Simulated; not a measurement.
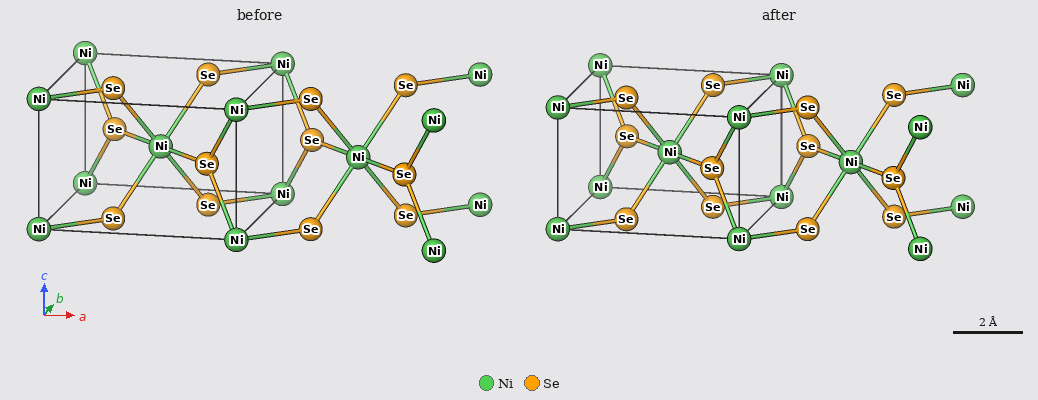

The structure of a crystal of NiSe2 (built on the rutile type) before (left) and after (right) a relaxation, at one scale.

Style: ball-and-stick. Shown: the cell of the calculation, repeated 2 × 1 × 1 with one cell outlined, slightly off an axis.

Level of theory: DFT, PBEsol, plane waves, PAW.

The input:
```yaml
crystal:
  lattice:
    - [5.93956144, 0.0, 0.0]
    - [0.0, 5.93956144, 0.0]
    - [0.0, 0.0, 3.9201105504]
  atoms:
    - { symbol: Ni, position: [0.0, 0.0, 0.0] }
    - { symbol: Ni, position: [0.5, 0.5, 0.5] }
    - { symbol: Se, position: [0.305, 0.305, 0.0] }
    - { symbol: Se, position: [0.195, 0.805, 0.5] }
    - { symbol: Se, position: [0.805, 0.195, 0.5] }
    - { symbol: Se, position: [0.695, 0.695, 0.0] }
kpoints:
  mp_grid: { grid: [4, 4, 6] }
hamiltonian:
  xc: pbesol
scf:
  occupations: { method: fermi_dirac, width: 0.03 }
relax:
  f_tol: 0.01
  cell: {}
  max_steps: 120
output:
  write_density: true
  write_potential: true
  elf: true
  volumetric_format: npy
```

Command:
```bash
dft run input.yaml --threads 2 --pin off --max-ram 2211MiB --backend cpu --events-out ev --progress --plain --runs-dir out
```

**What changed between the two?**

After 5 accepted moves (6 points after the start) the energy has fallen by 1.626 eV per cell of the calculation. The largest force component goes from 0.32 to 0.00018 eV/Å. The pressure goes from −14.07 to 0.01 GPa. The SCF was repeated once at an unchanged geometry on a basis and grid sized afresh for the cell, which shifted the energy by 4.5 meV per cell of the calculation at most. The largest moves relative to the cell, 0.011 Å, are those of Se3, Se4, Se5 and Se6. Se3 goes along [1 1 0]. Ni stays in place. The volume changes by −21.3 %, with a = b 5.940 → 5.450 Å (−8.2 %), c 3.920 → 3.663 Å (−6.6 %). Among the contacts that change: Ni1–Se3 2.562 → 2.362 Å, Ni1–Se4 2.554 → 2.362 Å. The space group stays P4_2/mnm (No. 136).

Run time: the PBEsol relaxation behind this (6 atoms in its input) took 52 s of wall time on 2 threads of Arm Neoverse V1, with a peak memory of 0.52 GiB. The host was shared, so the time is rough. The program was a development build.
